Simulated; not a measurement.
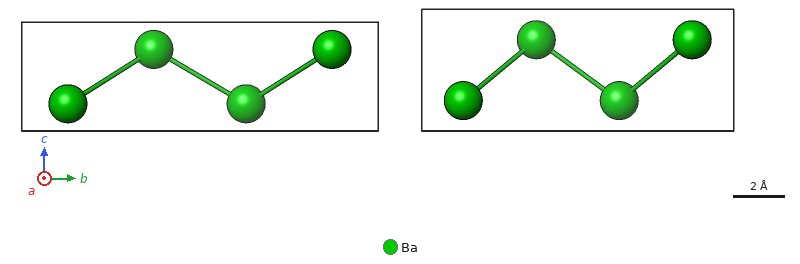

Two geometries of crystalline Ba (built on the Ga_63 type), drawn at one scale. One is the start of a relaxation, the other its converged end. The picture is a ball-and-stick view of the conventional cell (2 times the calculation's cell), seen along the a axis. Lengths and directions refer to the drawn axes.

All numbers below come from DFT PBE, scalar-relativistic, plane waves, PAW. Settings: plane-wave cutoff 420 eV; k-point mesh 14 × 14 × 12; occupations gaussian; smearing width 0.1 eV; no spin polarisation; cell and atoms relaxed; force threshold 0.01 eV/Å; at most 80 steps.

Question: Which geometry has the lower energy?

Answer: The left one is the relaxed one. Case: Ga type (Cmcm, No. 63). The energy falls by 0.116 eV per cell of the calculation in 5 accepted moves (7 points after the start). The largest force component goes from 0.018 to 0.0042 eV/Å. The pressure goes from −0.34 to 0.03 GPa. The line search rejected the trial step at point 4 of the run, counted from 0. At 1 point the geometry stayed and the basis and grid were re-selected for the new cell (energy shift of 0.4 meV per cell of the calculation at most each time). The largest moves relative to the cell, 0.050 Å, are those of Ba atoms. The volume changes by −5.2 %, with a 4.441 → 4.119 Å (−7.2 %), b 12.449 → 14.224 Å (+14.3 %), c 4.854 → 4.340 Å (−10.6 %). Among the contacts that change: Ba–Ba 4.854 → 4.340 Å, Ba–Ba 4.441 → 4.119 Å, Ba–Ba 4.106 → 4.275 Å, Ba–Ba 4.394 → 4.550 Å. The space group stays Cmcm (No. 63).

The PBE cell relaxation behind this (2 atoms in its input) took 8 min of wall time on one thread (processor not recorded). The program was a development build.
